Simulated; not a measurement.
System: zincblende KBr, space group F-43m (No. 216), 2 atoms in the primitive cell, relaxed with r2SCAN; unstrained, cubic a = 7.377 Å. The cell is strained along x with the other two lengths held; symmetry fixes the atoms. Points keep the names of the unstrained cell; those that the strain makes unlike carry their directions on the cubic axes x, y, z. HSE06, built-in PAW set, no spin polarisation, no spin-orbit coupling, 4×4×4 k mesh, 420 eV cutoff, fixed occupations.

At 0 % the lowest conduction levels at the points plotted lie 5.39 eV (Γ), 7.18 eV (X [010]/[001]) and 7.18 eV (X [100]) above the valence top at L.

**How does each level move from −3.75 % to +1.54 %?**

Γ falls by 0.09 eV, X [010]/[001] falls by 0.03 eV and X [100] falls by 0.11 eV. Unstrained, the X points are equivalent. At −3.75 % the lowest conduction level is 7.19 eV at X [010]/[001] and 7.25 eV at X [100] above the valence top, a splitting of 0.06 eV, or 15 meV for each 1 % of strain on average. The lowest is the one at Γ, over the whole range, so among these points the gap stays indirect.

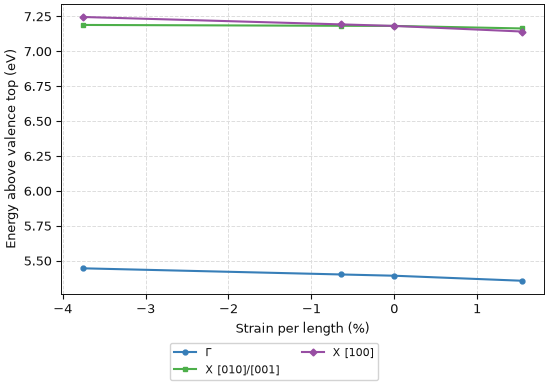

Lowest conduction level at each named k point, counted from the valence-band top at L.

| strain | Γ (eV) | X [010]/[001] (eV) | X [100] (eV) |
| --- | --- | --- | --- |
| −3.75 % | 5.45 | 7.19 | 7.25 |
| −0.64 % | 5.40 | 7.18 | 7.19 |
| 0 % | 5.39 | 7.18 | 7.18 |
| +1.54 % | 5.36 | 7.16 | 7.14 |

Spin-orbit coupling is left out, which matters for Br. The PAW data sets were made with another functional. The usual form of KBr is rocksalt.

Run times: 4 timed runs behind this (HSE06 single point; inputs of 2 atoms) needed 19 s to 2.8 min of wall time each, on 4 threads of Intel Xeon at 2.5 GHz (Skylake/Cascade Lake), where recorded. Launch command of the longest: `dft run input.yaml --threads 4 --pin off --max-ram 3686MiB --backend cpu --events-out ev --progress --plain --runs-dir out`. Some hosts were shared with other jobs. The program was a development build.
